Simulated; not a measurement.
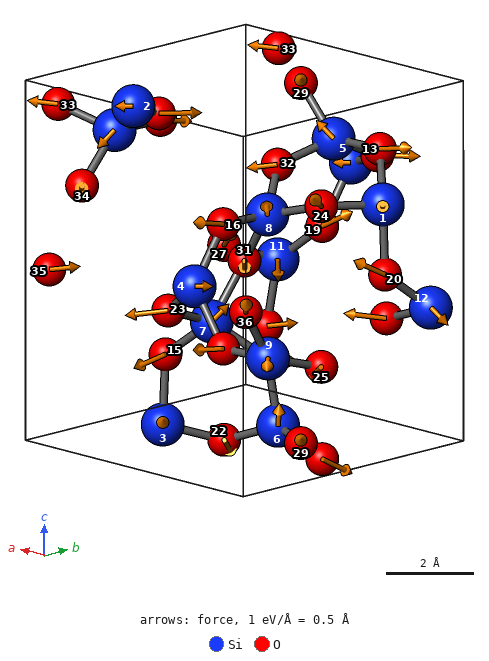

Starting geometry of a crystal of SiO₂ (a generated structure, set up in P4_12_12) with the computed forces as orange arrows. Style: ball-and-stick. Shown: the cell of the calculation (origin shifted), from a free direction.

Theory: DFT, PBE, plane-wave PAW, default files, scalar-relativistic.

Input file:
```yaml
crystal:
  lattice:
    - [7.16544, 0.0, 0.0]
    - [0.0, 7.16544, 0.0]
    - [0.0, 0.0, 8.62]
  atoms:
    - { symbol: Si, position: [0.4301096747, 0.4301096747, 0.0] }
    - { symbol: Si, position: [0.0698903253, 0.9301096747, 0.25] }
    - { symbol: Si, position: [0.5698903253, 0.5698903253, 0.5] }
    - { symbol: Si, position: [0.9301096747, 0.0698903253, 0.75] }
    - { symbol: Si, position: [0.3740961031, 0.152187799, 0.2344320562] }
    - { symbol: Si, position: [0.347812201, 0.8740961031, 0.4844320562] }
    - { symbol: Si, position: [0.6259038969, 0.847812201, 0.7344320562] }
    - { symbol: Si, position: [0.652187799, 0.1259038969, 0.9844320562] }
    - { symbol: Si, position: [0.8740961031, 0.347812201, 0.5155679438] }
    - { symbol: Si, position: [0.847812201, 0.6259038969, 0.2655679438] }
    - { symbol: Si, position: [0.1259038969, 0.652187799, 0.0155679438] }
    - { symbol: Si, position: [0.152187799, 0.3740961031, 0.7655679438] }
    - { symbol: O, position: [0.3704353298, 0.3588996299, 0.1746251381] }
    - { symbol: O, position: [0.1411003701, 0.8704353298, 0.4246251381] }
    - { symbol: O, position: [0.6295646702, 0.6411003701, 0.6746251381] }
    - { symbol: O, position: [0.8588996299, 0.1295646702, 0.9246251381] }
    - { symbol: O, position: [0.8704353298, 0.1411003701, 0.5753748619] }
    - { symbol: O, position: [0.6411003701, 0.6295646702, 0.3253748619] }
    - { symbol: O, position: [0.1295646702, 0.8588996299, 0.0753748619] }
    - { symbol: O, position: [0.3588996299, 0.3704353298, 0.8253748619] }
    - { symbol: O, position: [0.1511079951, 0.1301533217, 0.2263218185] }
    - { symbol: O, position: [0.3698466783, 0.6511079951, 0.4763218185] }
    - { symbol: O, position: [0.8488920049, 0.8698466783, 0.7263218185] }
    - { symbol: O, position: [0.6301533217, 0.3488920049, -0.0236781815] }
    - { symbol: O, position: [0.6511079951, 0.3698466783, 0.5236781815] }
    - { symbol: O, position: [0.8698466783, 0.8488920049, 0.2736781815] }
    - { symbol: O, position: [0.3488920049, 0.6301533217, 1.0236781815] }
    - { symbol: O, position: [0.1301533217, 0.1511079951, 0.7736781815] }
    - { symbol: O, position: [0.4246730537, 0.053828925, 0.3962916671] }
    - { symbol: O, position: [0.446171075, 0.9246730537, 0.6462916671] }
    - { symbol: O, position: [0.5753269463, 0.946171075, 0.8962916671] }
    - { symbol: O, position: [0.553828925, 0.0753269463, 0.1462916671] }
    - { symbol: O, position: [0.9246730537, 0.446171075, 0.3537083329] }
    - { symbol: O, position: [0.946171075, 0.5753269463, 0.1037083329] }
    - { symbol: O, position: [0.0753269463, 0.553828925, 0.8537083329] }
    - { symbol: O, position: [0.053828925, 0.4246730537, 0.6037083329] }
kpoints:
  mp_grid: { grid: [3, 3, 3] }
scf:
  occupations: { method: fermi_dirac, width: 0.02 }
hamiltonian:
  xc: pbe
  pseudopotentials: { kind: paw }
output:
  forces: true
  stress: true
  populations: true
  efg: { quadrupole_moments_barn: { O: -0.02558 }, contact_densities: true }
  write_density: true
  write_potential: true
  elf: true
  volumetric_format: npy
relax:
  f_tol: 0.02
  max_steps: 60
```

Launched with:
```bash
dft run input.yaml --threads 4 --pin off --max-ram 8192MiB --backend cpu --events-out ev --progress --plain --runs-dir out
```

> What follows when this structure is relaxed?

It isn't relaxed: the largest force vector, on O atoms, is 2.08 eV/Å. The final displacements have little in common with the starting forces (cosine between the two patterns −0.14). The largest moves, 1.52 Å, are those of 8 atoms (O29, O30, O31, O32 and others). O35 goes along [0 −2 3]. Largest moves by element: O 1.52 Å, Si 0.70 Å. The lattice vectors keep their values. Near-neighbour distances that change, for instance: Si1–O24 1.560 → 1.625 Å, Si10–O18 1.569 → 1.624 Å, Si10–O26 1.607 → 1.662 Å, Si1–O13 1.646 → 1.681 Å. Among the angles between lasting bonds that change: Si2–O14–Si6 126.1° → 115.3°, Si1–O27–Si11 117.1° → 107.4°, O27–Si11–O34 138.5° → 128.9°. The space group stays P4_12_12 (No. 92). Over 12 accepted moves (13 points after the start) the energy falls by 84.2 meV per atom. Largest force component: 2.1 eV/Å at the start, 0.018 eV/Å at the end. 1 step only repeated the SCF at the same geometry. The run took 82 s on 4 threads of Intel(R) Xeon(R) 6975P-C (Granite Rapids) (shared host), peak memory 1.6 GiB.
